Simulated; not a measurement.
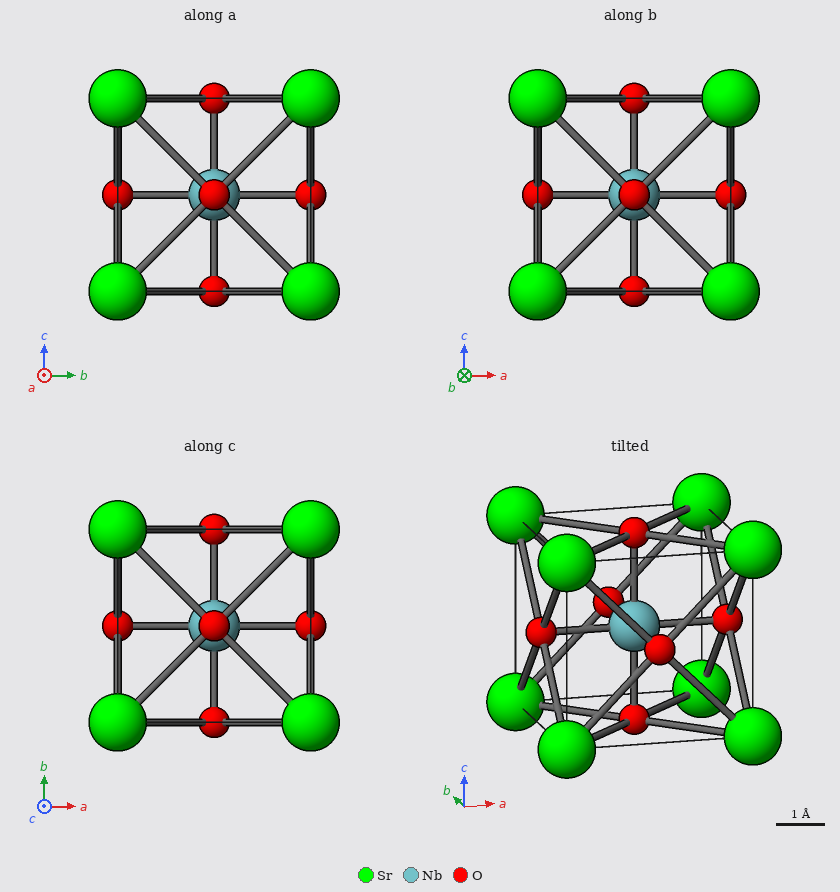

Drawn in the ball-and-stick manner and seen along the a axis, along the b axis, along the c axis and slightly off an axis. The lines enclose the conventional unit cell; boundary atoms appear with their images.

Lattice parameters: a = 4.062 Å, b = 4.062 Å, c = 4.062 Å, α = 90.00°, β = 90.00°, γ = 90.00°. Put a along x and b in the xy plane.

Set out the cell and atoms as a POSCAR file.

```
Sr Nb O
1.0
     4.062    0.000    0.000
     0.000    4.062    0.000
     0.000    0.000    4.062
Sr Nb O
1 1 3
Direct
  0.0000 0.0000 0.0000
  0.5000 0.5000 0.5000
  0.5000 0.0000 0.5000
  0.5000 0.5000 0.0000
  0.0000 0.5000 0.5000
```

The starting point was a random cell made by a generator, so it need not be a real form of the compound. The geometry was optimised with the program, DFT PBE, scalar-relativistic, plane waves, PAW.

The PBE cell relaxation behind this (5 atoms in its input) took 28 s on one thread of Arm Neoverse V1, with a peak memory of 0.39 GiB. The host was shared, and the program was a development build.
